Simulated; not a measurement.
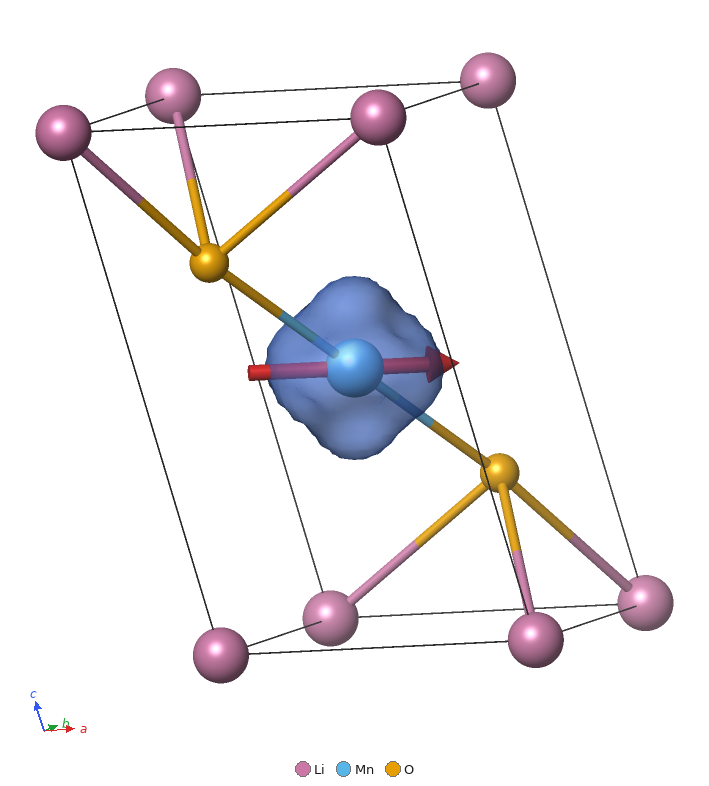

Figure. LiMnO2. Isosurface of the size of the magnetisation density at 0.3 e/Å³ (blue), with the spin moments of the magnetic sites as arrows; seen at an oblique angle.

Space group R-3m; built by placing these elements on a known structure type.

Theory: DFT, PAW plane waves, PBE, spin-orbit.

Core electrons are frozen (PAW), and the valence fields are smoothed inside the atomic spheres.

Q: Describe the magnetic structure.

A: Spin moments: Mn 1.8 μB. There is one magnetic site in the cell, along [1 0 0] of the cell.

Timing: the run behind this (4 atoms in its input) took 7.3 min (wall time) on 2 threads of Arm Neoverse V2, with a peak memory of 0.89 GiB. The host was shared with other jobs. The program was a development build.
